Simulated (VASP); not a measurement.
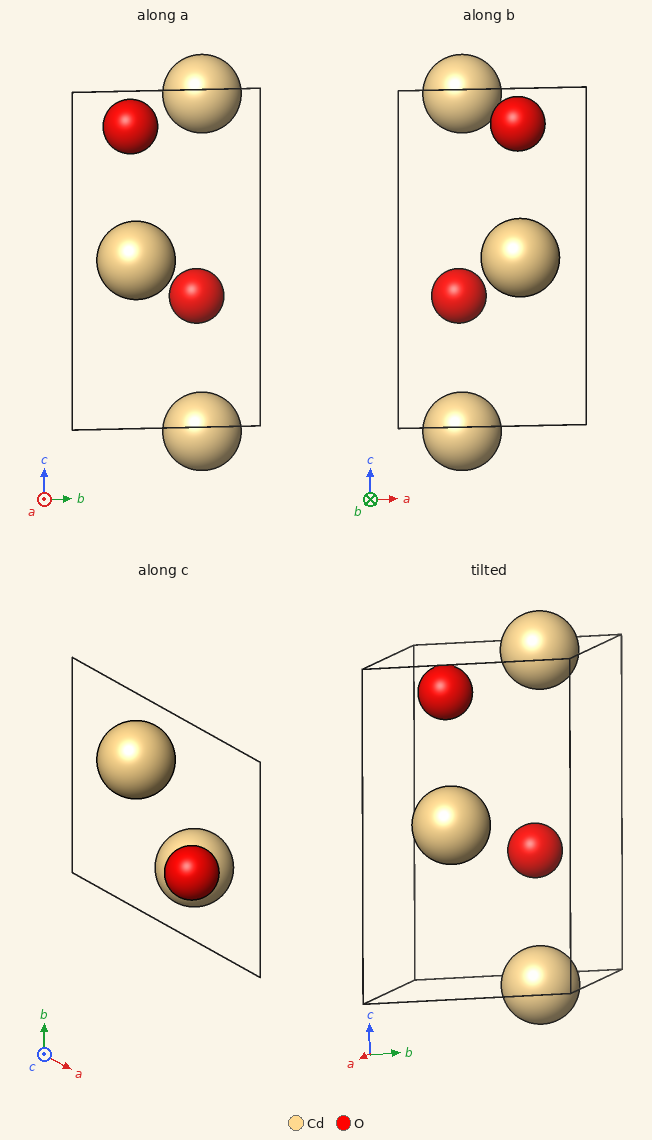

We look at a spheres-only model of the crystal along the a axis, along the b axis, along the c axis and slightly off an axis. The wireframe shows the unit cell.

Lattice parameters: a = 3.5819 Å, b = 3.5817 Å, c = 5.6183 Å, α = 89.186°, β = 89.347°, γ = 119.164°.

Question: Put the structure into a CIF in P1 with every atom of the cell, with free fractional coordinates to two decimals.

Answer:
```cif
data_structure
_symmetry_space_group_name_H-M 'P 1'
_symmetry_Int_Tables_number 1
_cell_length_a 3.5819
_cell_length_b 3.5817
_cell_length_c 5.6183
_cell_angle_alpha 89.186
_cell_angle_beta 89.347
_cell_angle_gamma 119.164
_cell_volume 62.92
loop_
_atom_site_label
_atom_site_type_symbol
_atom_site_fract_x
_atom_site_fract_y
_atom_site_fract_z
_atom_site_occupancy
Cd1 Cd 0.34 0.69 0.99 1
Cd2 Cd 0.65 0.34 0.50 1
O1 O 0.32 0.66 0.39 1
O2 O 0.64 0.31 0.90 1
```

It goes back to a structure type filled with these elements by a generator (whether the compound takes this form wasn't checked). Earlier steps of the study may have refined or changed the cell and positions. It was the input of a calculation with VASP.

At this level of theory the cell isn't at rest (compressed, at 11 GPa and force components up to 2.0 eV/Å), so its distances can differ from those at equilibrium, the more so the softer the solid.

Timing: the PBE single point behind this (4 atoms in its input) took 2 min of wall time on one MPI rank of Intel Xeon Platinum 8488C. The command was `mpirun -np 1 vasp_std`. The host was shared with other jobs.
